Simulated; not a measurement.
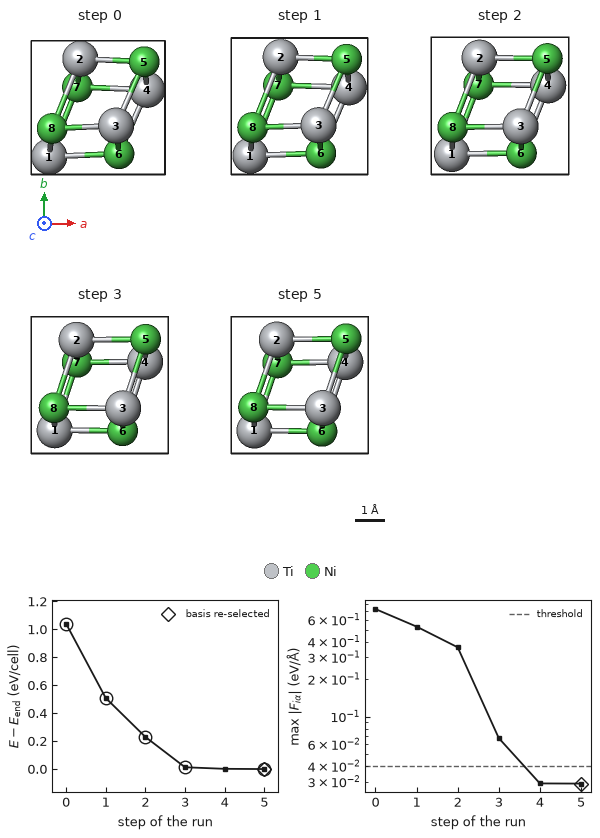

Frames of a relaxation of solid TiNi (built on the FeSi (B20)_198 type) (coarse preliminary run), marked on the history of the run. A ball-and-stick model of the cell of the calculation, seen along the c axis.

Case: FeSi (B20) type (P2_13, No. 198).

The calculation used DFT PBE, scalar-relativistic, plane waves, PAW. (plane-wave cutoff 420 eV; k-point mesh 4 × 4 × 4; occupations gaussian; smearing width 0.1 eV; no spin polarisation; cell and atoms relaxed; force threshold 0.04 eV/Å; at most 70 steps)

Question: What happens along the run?

Answer: The largest moves relative to the cell, 0.28 Å, are those of Ti1, Ti2, Ti3 and Ti4. Ti1 goes along [1 1 1]. Largest moves by element: Ti 0.28 Å, Ni 0.05 Å. The drawn cell changes as follows: a = b = c 4.709 → 4.825 Å (+2.5 %); the volume changes by +7.6 %. Among the contacts that change: Ti1–Ni5 2.361 → 2.756 Å, Ti1–Ni6 2.650 → 2.519 Å, Ti1–Ti2 2.886 → 3.012 Å, Ti1–Ni6 (another image) 2.464 → 2.578 Å. The space group stays P2_13 (No. 198). The energy falls by 1.042 eV per cell of the calculation in 4 accepted moves (5 points after the start). The largest force component goes from 0.73 to 0.029 eV/Å. Pressure: 14.84 GPa at the start and 0.00 GPa at the end. At 1 point the geometry stayed and the basis and grid were re-selected for the new cell (energy shift of 1.6 meV per cell of the calculation at most each time). Cost: 58 s on 1 thread of Intel(R) Xeon(R) Platinum 8259CL CPU @ 2.50GHz (Skylake/Cascade Lake) (shared host), peak memory 0.46 GiB. Energy changes below include the shifts from bases selected anew. From step 0 to 1: Ti atoms move most (0.04 Å), volume +6.6 %, energy −0.532 eV per cell of the calculation. From step 1 to 2: Ti atoms move most (0.09 Å), volume +1.9 %, energy −0.279 eV per cell of the calculation. From step 2 to 3: Ti atoms move most (0.17 Å), volume −0.9 %, energy −0.217 eV per cell of the calculation. From step 3 to 5: Ni atoms move most (0.04 Å), energy −13.0 meV per cell of the calculation.

| step | E − E(0), meV/atom | largest force component, eV/Å | pressure, GPa | volume, Å³/atom | note |
| --- | --- | --- | --- | --- | --- |
| 0 | 0.00 | 0.7309 | 14.84 | 13.050 |  |
| 1 | -66.56 | 0.5282 | 2.71 | 13.906 |  |
| 2 | -101.41 | 0.3601 | -1.22 | 14.172 |  |
| 3 | -128.57 | 0.0670 | 0.15 | 14.049 |  |
| 4 | -129.99 | 0.0290 | -0.02 | 14.039 |  |
| 5 | -130.19 | 0.0289 | 0.00 | 14.039 | same geometry, new basis |
